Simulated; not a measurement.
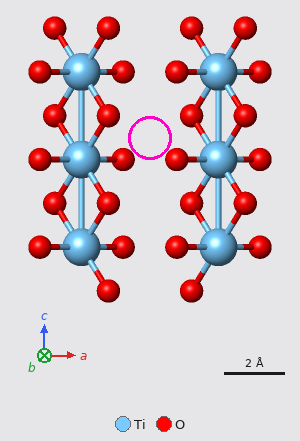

Perfect TiO2. The picture is a ball-and-stick view of the atoms within 5.4 Å of one point, in a slice 4.2 Å thick across the line of sight, seen along the b axis.

Level of theory: DFT, PBEsol, PAW, plane waves. Settings: plane-wave cutoff 420 eV; k-point mesh 1 × 1 × 1; mesh shifted by (0.25, 0.25, 0.25); collinear spin. Fermi-Dirac smearing of 0.01 eV. The axes drawn are those of the host's conventional cell.

An extra titanium atom is put between the host's atoms (an interstitial) at the ringed place, in charge state 0. The supercell has 72 sites, and the atoms are relaxed at the host's cell.

### How do the neighbours respond?

The Ti atom starts at a place that has, in the undisturbed host, about 4 O at 1.81 to 1.82 Å around it and ends with 6 O at 1.91 to 2.02 Å. Of the host's atoms, a titanium atom moves furthest from its site, by 0.29 Å. The Ti atom itself moves about 0.71 Å from where it was put, the exact value depending on how a shift of the host is counted. The cell's net moment is 1.96 μB.

The relaxed defect, seen from the same direction:

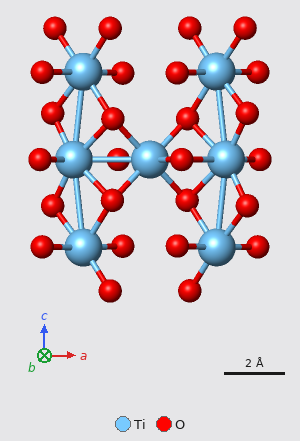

The PBEsol relaxation behind this (73 atoms in its input) needed 26 s on one NVIDIA GB300 GPU, with 8 threads of Arm Neoverse V2. Command: `dft run in.yaml --threads 8 --pin off --max-ram 118750MiB --runs-dir r --events-out ev --progress --plain --backend cuda --devices 0,`. The machine was shared, so the time is rough. The program was a development build.
